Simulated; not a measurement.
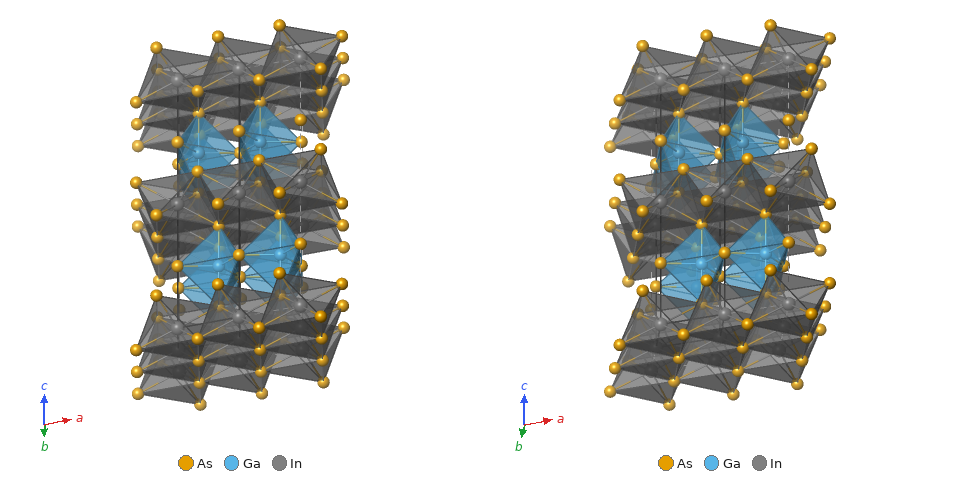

Polyhedra are drawn about Ga and In (bonds: As–Ga below 2.6 Å and As–In below 2.9 Å); other atoms are plain spheres. Two views of the same piece.

InGaAs₃ (space group P6_3/mmc, No. 194): coordinates from a relaxation (final pressure about 26 GPa) with DFT, PAW plane waves, pbesol; the starting structure was generated, so it need not be a known form of this composition.

What figure surrounds each Ga or In atom, and what does it share with the other drawn polyhedra?

Ga: GaAs5 trigonal bipyramid, sharing corners with twelve neighbours; In: InAs6 octahedron, sharing corners with six neighbours and edges with six neighbours.

How do these polyhedra hang together as a whole?

They form a three-dimensional framework of corner- and edge-sharing octahedra and trigonal bipyramids.

How far apart are the centres of linked polyhedra?

Centre to centre across a shared corner: 3.92 to 4.22 Å; across a shared edge: 3.92 Å.

The run behind this (10 atoms in its input) took 90 s of wall time on 2 threads of Arm Neoverse V2. Command: `dft run input.yaml --threads 2 --pin off --max-ram 3584MiB --backend cpu --events-out ev --progress --plain --runs-dir out`. The host was shared, so the time is rough. The program was a development build.
